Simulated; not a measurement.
## What a change does: single-point calculation on Ni

System: Ni (Im-3m, 1 atom in the cell).
Method of run 1: DFT, PBEsol, plane waves (420 eV) with PAW, scalar-relativistic, no spin polarisation.

Text and figures count atoms from 1; the logs count them from 0 in places.

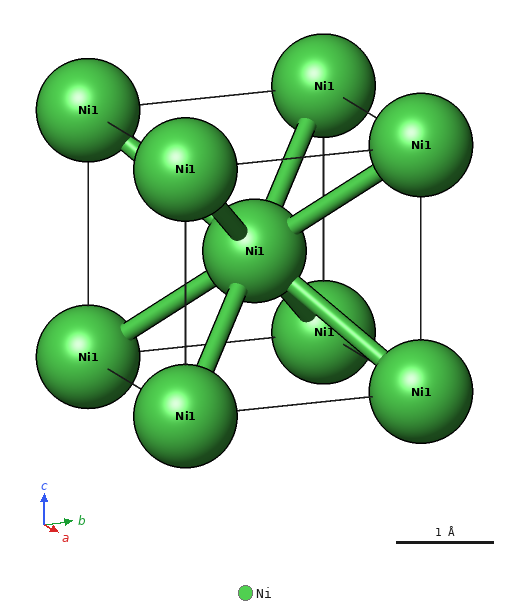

**Figure 1.** The structure as given in the input (ball-and-stick view of the cell 2 times as large as that of the calculation, set on its symmetry axes, seen slightly off an axis; atoms are numbered from 1 in the order of the input).

## Input, run 1
```yaml
crystal:
  lattice:
    - [-1.3182840642, 1.3182840642, 1.3182840642]
    - [1.3182840642, -1.3182840642, 1.3182840642]
    - [1.3182840642, 1.3182840642, -1.3182840642]
  atoms:
    - { symbol: Ni, position: [0.0, 0.0, 0.0] }
hamiltonian:
  xc: pbesol
  pseudopotentials:
    kind: paw
    paw:
      Ni: "pseudopotentials/Ni.paw"
basis:
  ecutwfc: 420
  fft_grid_basis: typed
kpoints:
  mp_grid: { grid: [18, 18, 18], shift: [0, 0, 0] }
magnetization:
  spin_polarized: false
scf:
  occupations: { method: fermi_dirac, width: 0.1 }
  lower_state_search: "off"
output:
  stress: true
```

Hardware: 2 threads of an x86-64 CPU, shared host.

## Output, shortened to warnings, some set-up lines, iterations and results (run 1)
```
Warning: [file] the record states the generating functional pbe (its physics header spells it `PBE`), which answers neither for hamiltonian.xc's functional nor for the pbesol family's — results may be inconsistent (PPs are generated against a specific XC)
Basis set: ecut = 420 eV, 177 PW (Γ)
Symmetry: 48 space group operations
k-points: 195 of 5832
Initial density: superposition of atomic densities (neutral atoms: chi_scale 0, normalization atom), corrected by the library's trained network
[...]
SCF iter   1: F=—  HF=-5804.761353 eV  |F-HF|=—  |Δ(HF+E_count)|=         —  Δρ=2.61e-2  dr2=3.13e-2  ethr=1.77e-3  ⟨swp⟩=5.2  Hψ=13673  notcnv=0
SCF iter   2: F=—  HF=-5804.754346 eV  |F-HF|=—  |Δ(HF+E_count)|=   7.01e-3  Δρ=2.30e-3  dr2=1.89e-4  ethr=1.74e-4  ⟨swp⟩=2.0  Hψ=4766  notcnv=0
SCF iter   3: F=—  HF=-5804.754450 eV  |F-HF|=—  |Δ(HF+E_count)|=   1.05e-4  Δρ=9.26e-4  dr2=2.84e-5  ethr=1.05e-6  ⟨swp⟩=2.3  Hψ=3862  notcnv=0
SCF iter   4: F=—  HF=-5804.754486 eV  |F-HF|=—  |Δ(HF+E_count)|=   3.62e-5  Δρ=6.16e-5  dr2=1.39e-7  ethr=1.58e-7  ⟨swp⟩=2.3  Hψ=4275  notcnv=0
SCF iter   5: F=-5804.754486 eV  HF=-5804.754486 eV  |F-HF|=7.77e-10  |Δ(HF+E_count)|=   5.65e-8  Δρ=2.93e-6  dr2=1.55e-10  ethr=7.72e-10  ⟨swp⟩=2.5  Hψ=4224  notcnv=0
SCF iter   6: F=-5804.754486 eV  HF=-5804.754486 eV  |F-HF|=1.82e-12  |Δ(HF+E_count)|=  5.57e-10  Δρ=2.17e-7  dr2=1.97e-12  ethr=1.00e-12  ⟨swp⟩=2.0  Hψ=8512  notcnv=0
SCF 1 converged in 6 iterations: F = -5804.754486 eV  dr2 = 1.97e-12
SCF converged after 6 iterations
Free energy (F): -5804.754486 eV
Harris-Foulkes:  -5804.754486 eV  (|F-HF|=1.82e-12)
Internal energy: -5804.701992 eV  (E = F + TS)
E sigma→0 (E₀):  -5804.728239 eV
Entropy (-TS):   -0.052494 eV (-52.494 meV/atom)
Fermi energy:    22.085162 eV
--- Per-component energies (eV) ---
  E_band       = -215.655743
  E_kinetic    = 286.653767
  E_local      = -3149.960150  (includes V_loc(G=0)·N_el)
  E_nonlocal   = 636.160449
  E_hartree    = 1322.413615
  E_xc         = -86.272531
  E_vxc        = -111.715368  (∫ρ·V_xc dr)
  E_paw        = -1594.029366  (= ΣΔE_a)
  E_vpaw       = -521.622055  (= ΣTr[D̂ρ^β])
  E_aug_tail   = 0.000444  (compensation charges beyond the density's cutoff)
  E_ewald      = -3219.865510
  E_core_change = 0.197289  (= ΣΔE_core)
  E_smearing   = -0.052494  (= −TS)
  E_closure    = -0.000000  (closes the sum)
  Σ components = -5804.754486   (vs F -5804.754486, Δ=0.00e0)
--- Stress (GPa, compression-positive) ---
       39.444418      -0.000000      -0.000000
        0.000000      39.444418      -0.000000
        0.000000      -0.000000      39.444418
  P = ⅓ Tr σ = 39.4444 GPa (394.444 kbar)
```

The input of run 2 differs as follows (lines with − go, lines with + come):
```diff
-    - [-1.3182840642, 1.3182840642, 1.3182840642]
-    - [1.3182840642, -1.3182840642, 1.3182840642]
-    - [1.3182840642, 1.3182840642, -1.3182840642]
+    - [-1.337962847, 1.337962847, 1.337962847]
+    - [1.337962847, -1.337962847, 1.337962847]
+    - [1.337962847, 1.337962847, -1.337962847]
```

Predict how the results change.

With the same functional and potentials, run 2 lies 80.5 meV per atom lower. The pressure goes from 39.44 to 23.09 GPa. The volume per atom goes from 9.16 to 9.58 Å³. The cell is scaled evenly with the atoms at fixed fractional positions, so −ΔP/Δ ln V estimates the bulk modulus midway between the two volumes: about 370 GPa. The number of SCF iterations is the same.

## Output, shortened to warnings, some set-up lines, iterations and results (run 2)
```
Warning: [file] the record states the generating functional pbe (its physics header spells it `PBE`), which answers neither for hamiltonian.xc's functional nor for the pbesol family's — results may be inconsistent (PPs are generated against a specific XC)
Basis set: ecut = 420 eV, 177 PW (Γ)
Symmetry: 48 space group operations
k-points: 195 of 5832
Initial density: superposition of atomic densities (neutral atoms: chi_scale 0, normalization atom), corrected by the library's trained network
[...]
SCF iter   1: F=—  HF=-5804.841914 eV  |F-HF|=—  |Δ(HF+E_count)|=         —  Δρ=2.59e-2  dr2=3.25e-2  ethr=1.77e-3  ⟨swp⟩=5.2  Hψ=13588  notcnv=0
SCF iter   2: F=—  HF=-5804.834822 eV  |F-HF|=—  |Δ(HF+E_count)|=   7.09e-3  Δρ=2.67e-3  dr2=2.91e-4  ethr=1.80e-4  ⟨swp⟩=2.0  Hψ=4762  notcnv=0
SCF iter   3: F=—  HF=-5804.834909 eV  |F-HF|=—  |Δ(HF+E_count)|=   8.64e-5  Δρ=9.26e-4  dr2=3.04e-5  ethr=1.62e-6  ⟨swp⟩=2.2  Hψ=3710  notcnv=0
SCF iter   4: F=—  HF=-5804.834942 eV  |F-HF|=—  |Δ(HF+E_count)|=   3.31e-5  Δρ=7.58e-5  dr2=2.28e-7  ethr=1.69e-7  ⟨swp⟩=2.3  Hψ=4117  notcnv=0
SCF iter   5: F=-5804.834942 eV  HF=-5804.834942 eV  |F-HF|=6.12e-10  |Δ(HF+E_count)|=   1.06e-7  Δρ=4.68e-6  dr2=5.44e-10  ethr=1.27e-9  ⟨swp⟩=2.4  Hψ=4284  notcnv=0
SCF iter   6: F=-5804.834942 eV  HF=-5804.834942 eV  |F-HF|=4.55e-12  |Δ(HF+E_count)|=   1.90e-9  Δρ=2.72e-7  dr2=2.78e-12  ethr=3.02e-12  ⟨swp⟩=2.2  Hψ=9063  notcnv=0
SCF 1 converged in 6 iterations: F = -5804.834942 eV  dr2 = 2.78e-12
SCF converged after 6 iterations
Free energy (F): -5804.834942 eV
Harris-Foulkes:  -5804.834942 eV  (|F-HF|=4.55e-12)
Internal energy: -5804.778409 eV  (E = F + TS)
E sigma→0 (E₀):  -5804.806675 eV
Entropy (-TS):   -0.056533 eV (-56.533 meV/atom)
Fermi energy:    20.902095 eV
--- Per-component energies (eV) ---
  E_band       = -234.707601
  E_kinetic    = 285.479968
  E_local      = -3225.071347  (includes V_loc(G=0)·N_el)
  E_nonlocal   = 636.249041
  E_hartree    = 1350.871284
  E_xc         = -85.746193
  E_vxc        = -111.016000  (∫ρ·V_xc dr)
  E_paw        = -1594.251296  (= ΣΔE_a)
  E_vpaw       = -522.092249  (= ΣTr[D̂ρ^β])
  E_aug_tail   = 0.000513  (compensation charges beyond the density's cutoff)
  E_ewald      = -3172.507667
  E_core_change = 0.197289  (= ΣΔE_core)
  E_smearing   = -0.056533  (= −TS)
  E_closure    = 0.000000  (closes the sum)
  Σ components = -5804.834942   (vs F -5804.834942, Δ=0.00e0)
--- Stress (GPa, compression-positive) ---
       23.091556       0.000000       0.000000
       -0.000000      23.091556       0.000000
        0.000000       0.000000      23.091556
  P = ⅓ Tr σ = 23.0916 GPa (230.916 kbar)
```

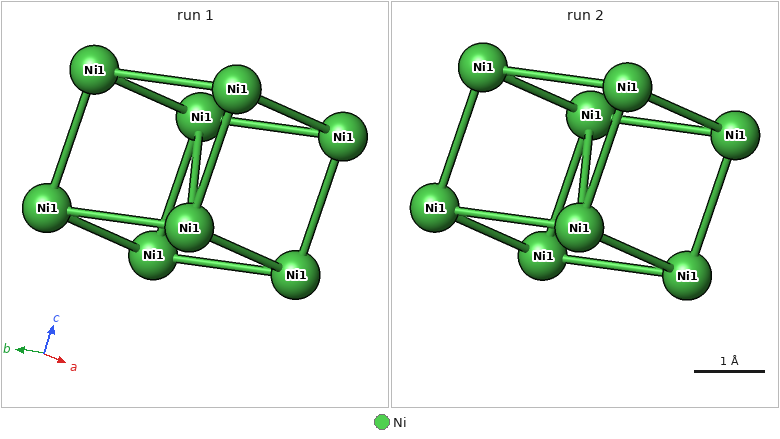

**Figure 2.** The two input geometries at one scale (ball-and-stick view of the cell of the calculation, seen at an oblique angle). The atoms keep their places relative to the cell (all moves are under 0.005 Å). The volume changes by +4.5 %, with a = b = c 2.283 → 2.317 Å (+1.5 %). Among the contacts that change: Ni1–Ni1 2.283 → 2.317 Å.

## The two runs side by side

```tsv
quantity	run 1	run 2
outcome	converged	converged
free energy per atom (eV)	−5804.7545	−5804.8349
energy per atom, smearing taken to zero (eV)	−5804.7282	−5804.8067
pressure (GPa)	39.44	23.09
volume per atom (Å³)	9.16	9.58
SCF iterations	6	6
irreducible k-points	195	195
plane waves at Γ	177	177
wall time (shared host)	0.57 s	0.58 s
```

For both runs: Warnings: the PAW datasets were made with another functional. The run has no spin polarisation, so a magnetic state may lie lower. For run 1: The cell is under a pressure of 39 GPa at this level, so it is not at its volume of zero pressure. For run 2: The cell is under a pressure of 23 GPa at this level, so it is not at its volume of zero pressure.
